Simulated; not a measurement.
**Run report: Cd$_{4}$Te$_{3}$Se, geometry relaxation (part 2 of 2)**

Continued. System: Cd$_{4}$Te$_{3}$Se (8 atoms in the cell). Method: DFT PBE, scalar-relativistic, plane waves, PAW, no spin polarisation; cutoff 420 eV, 6×6×6 k-mesh, fixed occupations. The structure was made by a generator, so it may or may not be a known phase.

Geometry of the input (Å; fractional positions):
```
6.5151  0.0000  0.0000
0.0000  6.5151  0.0000
0.0000  0.0000  6.5151
Cd 0.2587  0.7413  0.2587
Cd 0.2587  0.2587  0.7413
Cd 0.7413  0.7413  0.7413
Cd 0.7413  0.2587  0.2587
Te 0.5000  0.0000  0.0000
Te 0.0000  0.0000  0.5000
Te 0.0000  0.5000  0.0000
Se 0.5000  0.5000  0.5000
```

Output, continued:
```
  k-point 0: bands = ["-95.2403", "-95.2403", "-95.2403", "-95.2403", "-56.3101", "-56.3101", "-56.3100", "-56.3100", "-56.3100", "-56.3100", "-56.3100", "-56.3100", "-56.2918", "-56.2917", "-56.2917", "-56.2917", "-40.2136", "-40.2136", "-40.2136", "-40.2114", "-40.2114", "-29.1633", "-29.1633", "-29.1633", "-29.1565", "-29.1565", "-29.1560", "-29.1474", "-29.1474", "-29.1474", "-29.1466", "-29.1466", "-29.1466", "-29.1363", "-29.1360", "-29.1360", "-5.5452", "-4.0192", "-3.6771", "-3.6771", "-1.3694", "-1.3694", "-1.3694", "-1.2295", "-1.2295", "-1.2295", "-1.2279", "-1.2279", "-1.2279", "-1.2007", "-1.2007", "-1.2007", "-1.1332", "-1.1332", "-1.1016", "-1.1016", "-1.1016", "-0.8116", "-0.6974", "-0.6974", "2.6716", "2.6716", "2.6716", "4.8679", "4.8679", "4.8679", "5.0730", "5.0730", "5.0730", "6.6668", "6.6668", "6.6668", "7.1468", "9.4543", "9.4543", "9.5404", "9.5404", "9.5404", "9.6330", "11.5942", "11.5942", "11.5942", "14.4244", "14.7768", "14.7768", "14.7768", "15.8907"]
  k-point 1: bands = ["-95.2403", "-95.2403", "-95.2403", "-95.2403", "-56.3101", "-56.3101", "-56.3100", "-56.3100", "-56.3100", "-56.3100", "-56.3100", "-56.3100", "-56.2918", "-56.2917", "-56.2917", "-56.2917", "-40.2136", "-40.2136", "-40.2136", "-40.2114", "-40.2114", "-29.1633", "-29.1633", "-29.1633", "-29.1565", "-29.1565", "-29.1561", "-29.1474", "-29.1474", "-29.1474", "-29.1467", "-29.1467", "-29.1466", "-29.1363", "-29.1360", "-29.1360", "-5.5419", "-4.0004", "-3.6970", "-3.6776", "-1.3603", "-1.3603", "-1.3504", "-1.2422", "-1.2422", "-1.2400", "-1.2292", "-1.2276", "-1.2276", "-1.2066", "-1.1932", "-1.1932", "-1.1358", "-1.1312", "-1.1059", "-1.1059", "-1.1037", "-0.8372", "-0.7311", "-0.6754", "2.6984", "2.6984", "2.8662", "4.7941", "4.8197", "4.8197", "4.9815", "5.0988", "5.0988", "5.9067", "6.5165", "6.5165", "7.9338", "9.5096", "9.6546", "9.7811", "9.8025", "9.8025", "9.9045", "11.2747", "11.8215", "11.8215", "14.2129", "14.4641", "14.4641", "14.9033", "15.0261"]
  k-point 2: bands = ["-95.2403", "-95.2403", "-95.2403", "-95.2403", "-56.3101", "-56.3101", "-56.3100", "-56.3100", "-56.3100", "-56.3100", "-56.3100", "-56.3100", "-56.2918", "-56.2917", "-56.2917", "-56.2917", "-40.2136", "-40.2136", "-40.2136", "-40.2114", "-40.2114", "-29.1633", "-29.1633", "-29.1633", "-29.1565", "-29.1564", "-29.1561", "-29.1474", "-29.1472", "-29.1472", "-29.1468", "-29.1468", "-29.1466", "-29.1362", "-29.1360", "-29.1360", "-5.5353", "-3.9510", "-3.7488", "-3.6785", "-1.3352", "-1.3352", "-1.2932", "-1.2620", "-1.2611", "-1.2611", "-1.2436", "-1.2436", "-1.2370", "-1.2070", "-1.1718", "-1.1718", "-1.1402", "-1.1260", "-1.1177", "-1.1177", "-1.1091", "-0.9754", "-0.7256", "-0.6334", "2.7574", "2.7574", "3.3781", "4.6191", "4.6433", "4.6433", "4.8149", "5.0504", "5.3052", "5.3052", "6.1613", "6.1613", "8.8623", "9.6491", "9.8636", "10.4102", "10.4102", "10.5434", "10.6418", "10.8117", "12.4162", "12.4162", "13.1328", "13.5041", "13.7549", "13.7549", "14.0890"]
  k-point 19: bands = ["-95.2403", "-95.2403", "-95.2403", "-95.2403", "-56.3101", "-56.3101", "-56.3101", "-56.3100", "-56.3100", "-56.3100", "-56.3100", "-56.3100", "-56.2918", "-56.2917", "-56.2917", "-56.2917", "-40.2136", "-40.2136", "-40.2136", "-40.2114", "-40.2114", "-29.1635", "-29.1632", "-29.1632", "-29.1563", "-29.1563", "-29.1563", "-29.1471", "-29.1471", "-29.1471", "-29.1469", "-29.1469", "-29.1469", "-29.1361", "-29.1361", "-29.1361", "-5.5236", "-3.7892", "-3.7892", "-3.7892", "-1.3165", "-1.3165", "-1.3165", "-1.3126", "-1.3126", "-1.3126", "-1.2987", "-1.2987", "-1.1268", "-1.1268", "-1.1232", "-1.1232", "-1.1232", "-1.1180", "-1.1180", "-1.1180", "-0.8931", "-0.8227", "-0.8227", "-0.8227", "2.5193", "2.5193", "2.5193", "2.7110", "5.6702", "5.6702", "5.6702", "6.0825", "6.0825", "6.0825", "6.2045", "6.2045", "8.0221", "8.6982", "8.6982", "8.6982", "12.0363", "12.0363", "12.1165", "12.1165", "12.1165", "12.2223", "12.2223", "12.2223", "13.5158", "13.5158", "13.5158"]
--- Relaxed structure (3 steps of the walk, 3 accepted, 1 SCFs on fresh bases) ---
  F+E_penalty+E_count = -59430.73617654 eV   max|allowed force component| = 1.640e-5 eV/Å   (the final SCF, on the basis selected at the relaxed cell)
  cell:  # Å, volume = 276.3305 Å³
    - [6.513428069112775, -2.4876595115001794e-34, -1.2197556314452493e-33]
    - [-1.2037062152420224e-34, 6.513428069112775, -3.9802552184002877e-33]
    - [-1.2197556314452493e-33, -3.9802552184002877e-33, 6.513428069112775]
  atoms:
    - { symbol: Cd, position: [0.2586312143986684, 0.7413687856013317, 0.2586312143986684] }
    - { symbol: Cd, position: [0.2586312143986684, 0.2586312143986684, 0.7413687856013317] }
    - { symbol: Cd, position: [0.7413687856013317, 0.7413687856013317, 0.7413687856013317] }
    - { symbol: Cd, position: [0.7413687856013317, 0.2586312143986684, 0.2586312143986684] }
    - { symbol: Te, position: [0.5, 8.32063641310338e-21, -9.314743476406494e-36] }
    - { symbol: Te, position: [2.0801591032756748e-21, 8.320636413103396e-21, 0.5] }
    - { symbol: Te, position: [2.080159103275616e-21, 0.5, 5.46567592417236e-36] }
    - { symbol: Se, position: [0.5, 0.5, 0.5] }
```

Trajectory as extended XYZ (Å, eV, eV/Å), 4 frames, from step=1 to step=4:
```
8
Lattice="6.5151 0.0000 0.0000 0.0000 6.5151 0.0000 0.0000 0.0000 6.5151" Properties=species:S:1:pos:R:3:forces:R:3 step=1 energy=-59430.73619 pressure_GPa=-0.03
Cd    1.6855    4.8296    1.6855   -0.0034   0.0034  -0.0034
Cd    1.6855    1.6855    4.8296   -0.0034  -0.0034   0.0034
Cd    4.8296    4.8296    4.8296    0.0034   0.0034   0.0034
Cd    4.8296    1.6855    1.6855    0.0034  -0.0034  -0.0034
Te    3.2576    0.0000    0.0000    0.0000   0.0000   0.0000
Te    0.0000    0.0000    3.2576    0.0000   0.0000   0.0000
Te    0.0000    3.2576    0.0000    0.0000   0.0000   0.0000
Se    3.2576    3.2576    3.2576    0.0000   0.0000   0.0000
8
Lattice="6.5123 0.0000 0.0000 0.0000 6.5123 0.0000 0.0000 0.0000 6.5123" Properties=species:S:1:pos:R:3:forces:R:3 step=2 energy=-59430.73628 pressure_GPa=0.02
Cd    1.6839    4.8285    1.6839    0.0029  -0.0029   0.0029
Cd    1.6839    1.6839    4.8285    0.0029   0.0029  -0.0029
Cd    4.8285    4.8285    4.8285   -0.0029  -0.0029  -0.0029
Cd    4.8285    1.6839    1.6839   -0.0029   0.0029   0.0029
Te    3.2562    0.0000    0.0000    0.0000   0.0000   0.0000
Te    0.0000    0.0000    3.2562    0.0000   0.0000   0.0000
Te    0.0000    3.2562    0.0000    0.0000   0.0000   0.0000
Se    3.2562    3.2562    3.2562    0.0000   0.0000   0.0000
8
Lattice="6.5134 0.0000 0.0000 0.0000 6.5134 0.0000 0.0000 0.0000 6.5134" Properties=species:S:1:pos:R:3:forces:R:3 step=3 energy=-59430.73627 pressure_GPa=0.00
Cd    1.6846    4.8289    1.6846    0.0000   0.0000   0.0000
Cd    1.6846    1.6846    4.8289    0.0000   0.0000   0.0000
Cd    4.8289    4.8289    4.8289    0.0000   0.0000   0.0000
Cd    4.8289    1.6846    1.6846    0.0000   0.0000   0.0000
Te    3.2567    0.0000    0.0000    0.0000   0.0000   0.0000
Te    0.0000    0.0000    3.2567    0.0000   0.0000   0.0000
Te    0.0000    3.2567    0.0000    0.0000   0.0000   0.0000
Se    3.2567    3.2567    3.2567    0.0000   0.0000   0.0000
8
Lattice="6.5134 0.0000 0.0000 0.0000 6.5134 0.0000 0.0000 0.0000 6.5134" Properties=species:S:1:pos:R:3:forces:R:3 step=4 energy=-59430.73618 pressure_GPa=0.00
Cd    1.6846    4.8289    1.6846    0.0000   0.0000   0.0000
Cd    1.6846    1.6846    4.8289    0.0000   0.0000   0.0000
Cd    4.8289    4.8289    4.8289    0.0000   0.0000   0.0000
Cd    4.8289    1.6846    1.6846    0.0000   0.0000   0.0000
Te    3.2567    0.0000    0.0000    0.0000   0.0000   0.0000
Te    0.0000    0.0000    3.2567    0.0000   0.0000   0.0000
Te    0.0000    3.2567    0.0000    0.0000   0.0000   0.0000
Se    3.2567    3.2567    3.2567    0.0000   0.0000   0.0000
```

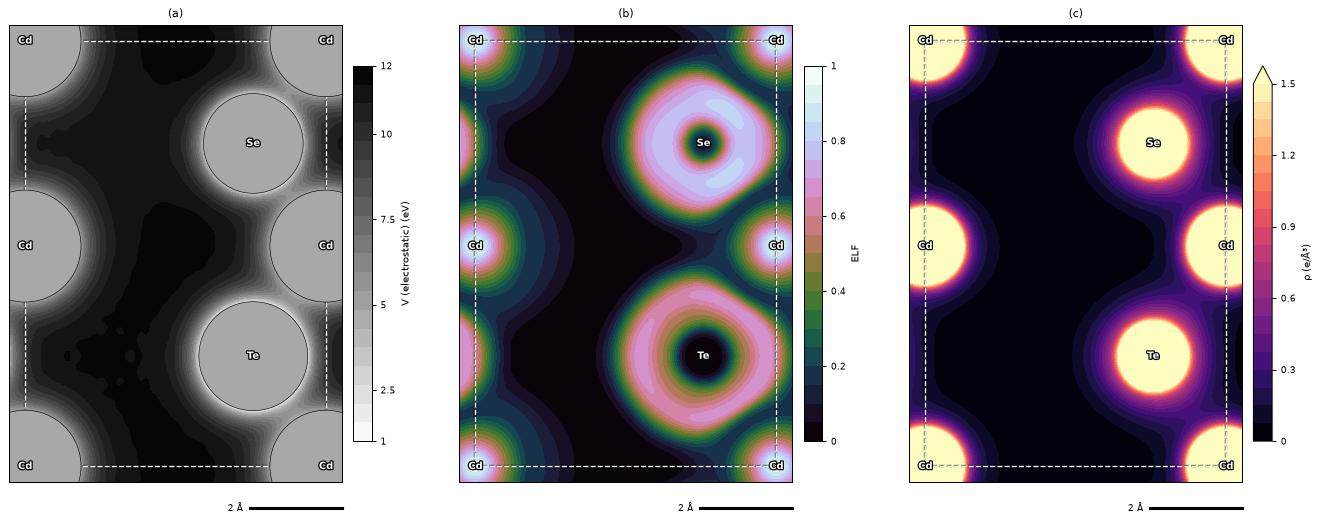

Fig. 1: (a) electrostatic potential (local pseudopotential plus Hartree) felt by an electron; (b) electron localisation function; (c) valence charge density (pseudo) on the (011̄) plane of the conventional cell. Grey discs, where drawn, cover atomic cores. Cd–Se (2.72 Å): ρ at the midpoint is about 0.33 e/Å³; the ELF peaks at about 0.80 in the valence shell of Se, 0.9 Å from its nucleus, and drops to about 0.15 between the two atoms. Cd–Te (2.85 Å): the density is about 0.33 e/Å³ at the midpoint; the ELF peaks at about 0.65 in the valence shell of Te, 1.2 Å from its nucleus, and drops to about 0.15 between the two atoms. The density dies away to nearly zero in the voids. The strong features right at Cd lie inside the PAW spheres (semicore, d or f shells) and say nothing about bonding. Outside the cores the potential energy rises away from the atoms and is highest about 2.7 Å from the nearest atoms; outside the discs it spans about 10 eV, and its zero is arbitrary. The plotted fields are those of the smooth pseudo-waves, so they aren't physical inside the PAW spheres.

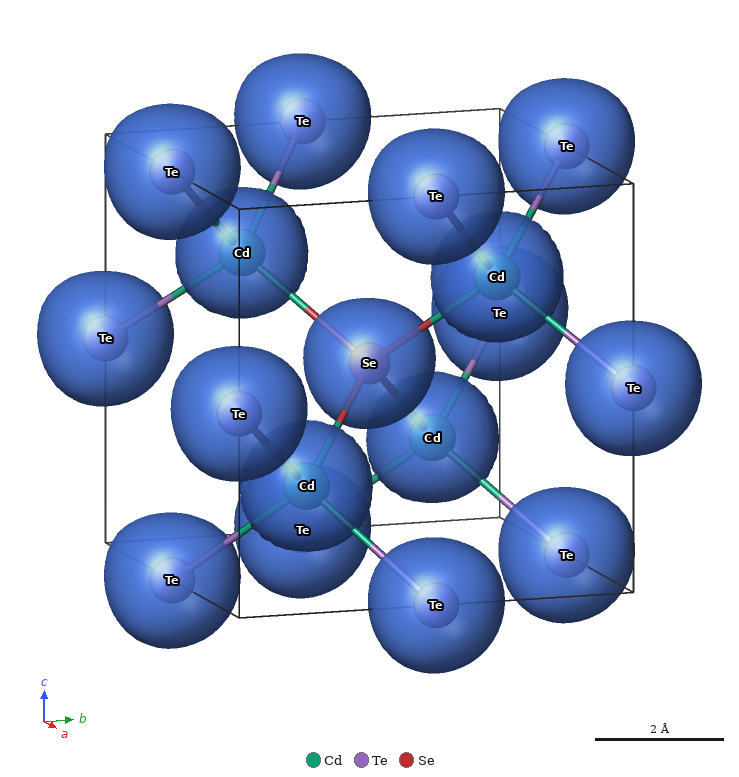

Fig. 2: Isosurface of the valence charge density (pseudo) at 0.5 e/Å³ (blue), seen slightly off an axis. Sticks mark near contacts. The outline is the cell set on symmetry axes. At this value the density breaks into separate islands; it holds about 80 % of the electrons treated as valence (semicore included). It is pinched off along the Cd–Se (2.72 Å) and Cd–Te (2.85 Å) contacts. On the grid the lowest density along these lines, outside the cores, is 0.32 e/Å³ (Cd–Se, 2.72 Å) and 0.31 e/Å³ (Cd–Te, 2.85 Å).

Results in brief:

| quantity | value |
| --- | --- |
| outcome | converged |
| space group (tolerance 0.01 Å) | P-43m (215) |
| electrons treated | 144 |
| free energy | −59430.7362 eV |
| Fermi energy | 6.667 eV |
| gap on the k-point mesh | 0.48 eV |
| pressure | 0.00 GPa |
| final volume | 276.33 Å³ |
| largest force (length of the vector) at the end | under 0.001 eV/Å |
| final cell | a = 6.513 Å, b = 6.513 Å, c = 6.513 Å, α = 90.00°, β = 90.00°, γ = 90.00° |
| hardware | 4 threads of Intel Xeon (Granite Rapids), 16 GiB of memory available, shared host |
| wall time | 24 s (CPU time 93 s) |
| peak memory | 1.1 GiB |
